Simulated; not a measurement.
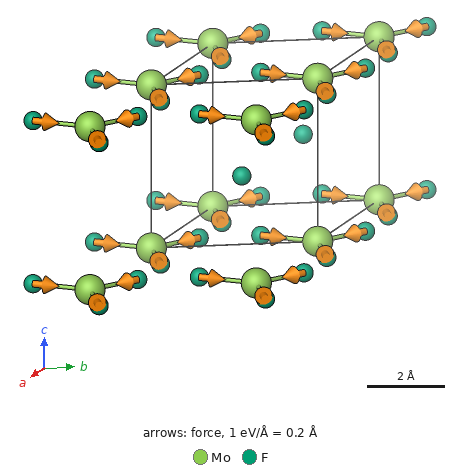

Starting geometry of solid MoF₄ (a generated structure, set up in P-6m2) (coarse preliminary run) with the computed forces as orange arrows. A ball-and-stick model of the cell of the calculation, repeated 2 × 1 × 1 with one cell outlined, seen slightly off an axis.

Method: DFT PBE, scalar-relativistic, plane waves, PAW.

Input file:
```yaml
crystal:
  lattice:
    - [4.38983427, 0.0, 0.0]
    - [-2.19491713, 3.80170799, 0.0]
    - [0.0, 0.0, 4.41431329]
  atoms:
    - { symbol: Mo, position: [0.0, 0.0, 0.0], spin: 1.0 }
    - { symbol: F, position: [0.33333333, 0.66666667, 0.5] }
    - { symbol: F, position: [0.79021005, 0.20978995, 0.0] }
    - { symbol: F, position: [0.79021005, 0.58042009, 0.0] }
    - { symbol: F, position: [0.41957991, 0.20978995, 0.0] }
basis:
  ecutwfc: 420
kpoints:
  mp_grid: { grid: [6, 6, 4] }
hamiltonian:
  xc: pbe
scf:
  occupations: { method: gaussian, width: 0.1 }
  lower_state_search: "off"
output:
  forces: true
  stress: true
  eigenvalues: true
  populations: true
magnetization:
  spin_polarized: true
relax:
  adjacent_minimum: "off"
  f_tol: 0.04
  max_steps: 70
  cell: { stress_tol: 0.4 }
```

Command:
```bash
dft run input.yaml --threads 1 --pin off --max-ram 2560MiB --backend cpu --events-out ev --progress --plain --runs-dir out
```

Question: What follows when this structure is relaxed?

Answer: It isn't relaxed: the largest force vector, on F atoms, is 3.78 eV/Å. The atoms end up moving mostly along the starting forces (cosine between the two patterns 1.00). Over 15 accepted moves (18 points after the start) the energy falls by 2165 meV per atom. The largest force component goes from 3.8 to 0.019 eV/Å. Pressure: 80.81 GPa at the start and 0.08 GPa at the end. The SCF was repeated 3 times at an unchanged geometry on a basis and grid sized afresh for the cell, which shifted the energy by 128 meV per atom at most. The largest moves relative to the cell, 0.25 Å, are those of F3, F4 and F5. F5 goes along [−2 −1 0]. Mo stays in place. The volume changes by +6.7 %, with a = b 4.390 → 5.619 Å (+28.0 %), c 4.414 → 2.874 Å (−34.9 %). Near-neighbour distances that change, for instance: Mo1–Mo1 4.414 → 2.874 Å, Mo1–F3 1.595 → 1.790 Å. The space group stays P-6m2 (No. 187). The program noted that the starting moments weren't kept. The run may lie on a higher electronic state than the lowest, so the end point isn't shown to be the ground-state structure. Cost: 5.9 min on 1 thread of Intel(R) Xeon(R) Processor @ 2.70GHz, on a shared host, peak memory 0.43 GiB.
